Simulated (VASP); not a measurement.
System: zincblende AlN, space group F-43m, 2 atoms in the primitive cell, relaxed with r2SCAN; cubic a = 4.370 Å. Starting point: PBE, VASP PAW GW set, no spin polarisation, no spin-orbit coupling, 6×6×6 k mesh, 500 eV cutoff, Gaussian smearing of 0.01 eV (VASP 6.6.1). Many-body step: G0W0 with empty bands 62, screening cutoff 120 eV and frequency points 64.

In PBE the smallest gap over these k points is 3.31 eV, with direct gaps of 4.18 eV at Γ, 5.09 eV at X and 7.84 eV at L.

Q: What does G0W0 give?

A: Over the k points that were corrected, the smallest gap goes from 3.31 eV in PBE (Γ to X) to 4.56 eV in G0W0 (Γ to X), a change of +1.25 eV (+38 %). Counted from the valence top, the lowest empty level moves by +1.56 eV at Γ, +1.25 eV at X and +1.65 eV at L; over the 16 points that were corrected the shifts run from +1.25 to +1.77 eV: a spread of 0.52 eV on a mean of 1.56 eV, so one scissor shift doesn't describe this level. The top filled level also moves against the valence top, by −0.30 eV at (−0.33, 0.50, 0.17). The quasiparticle weight (renormalisation factor) lies between 0.77 and 0.83 for the top filled and first empty levels.

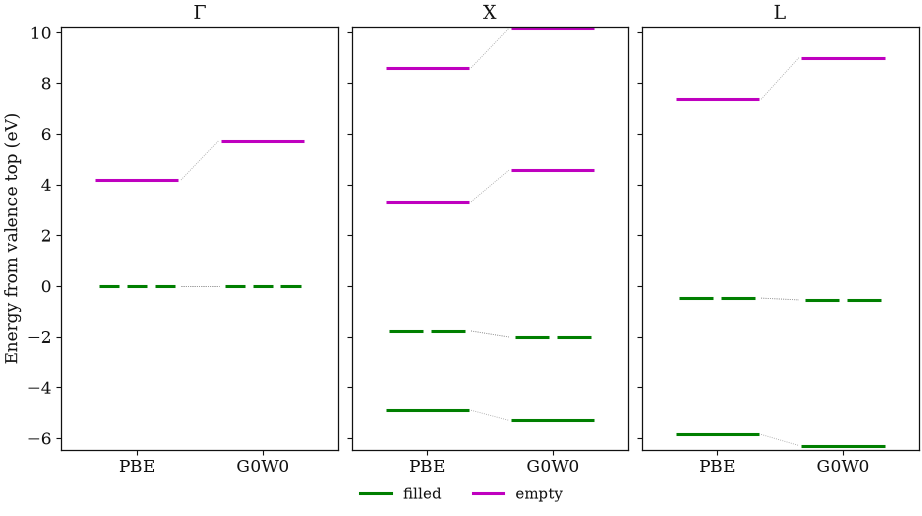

Levels at Γ, X and L in PBE and in G0W0, each set counted from its own valence top.

| k point | PBE direct gap (eV) | G0W0 direct gap (eV) |
| --- | --- | --- |
| Γ | 4.18 | 5.73 |
| X | 5.09 | 6.58 |
| L | 7.84 | 9.56 |

The k mesh is thin for GW. The usual form of AlN is wurtzite. Bands, cutoffs and mesh are finite, so these values aren't at the basis limit.
